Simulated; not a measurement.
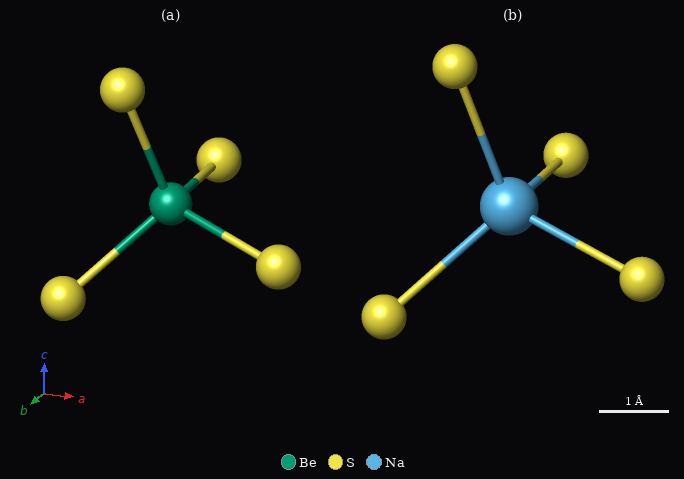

Left: perfect BeS. Right: the same region with one point defect, after relaxing the atoms in a supercell of 64 sites. The picture is a ball-and-stick view of the atoms within 3.3 Å of one point, seen from a free direction.

The calculation used DFT, PBEsol, PAW, plane waves. Set-up: plane-wave cutoff 420 eV; k-point mesh 1 × 1 × 1; mesh shifted by (0.25, 0.25, 0.25); collinear spin. Fermi-Dirac smearing of 0.01 eV. A uniform background neutralises the charged cell. The axes drawn are those of the host's conventional cell.

What kind of defect was made?

A beryllium atom is replaced by sodium.

The charge state of the cell is +1.

How does the lattice respond?

In the host the Be atom has 4 S at 2.09 Å; the Na atom ends with 4 S at 2.46 to 2.47 Å. Of the host's atoms, a sulfur atom moves furthest from its site, by 0.42 Å. The Na atom itself moves about 0.15 Å from where it was put, the exact value depending on how a shift of the host is counted. The cell's net moment is 2.00 μB.

Limits of the set-up: the cell is charged, on a uniform background, and energies carry no finite-size correction.

Run time: the run behind this (64 atoms in its input, 2 SCF iterations) took 4.7 s (wall time) on one NVIDIA GB200 GPU, with 8 threads of Arm Neoverse V2. The command was `dft run in.yaml --threads 8 --pin off --max-ram 118750MiB --runs-dir r --events-out ev --progress --plain --backend cuda --devices 0, --max-vram 170GiB`. The machine was shared, and the program was a development build.
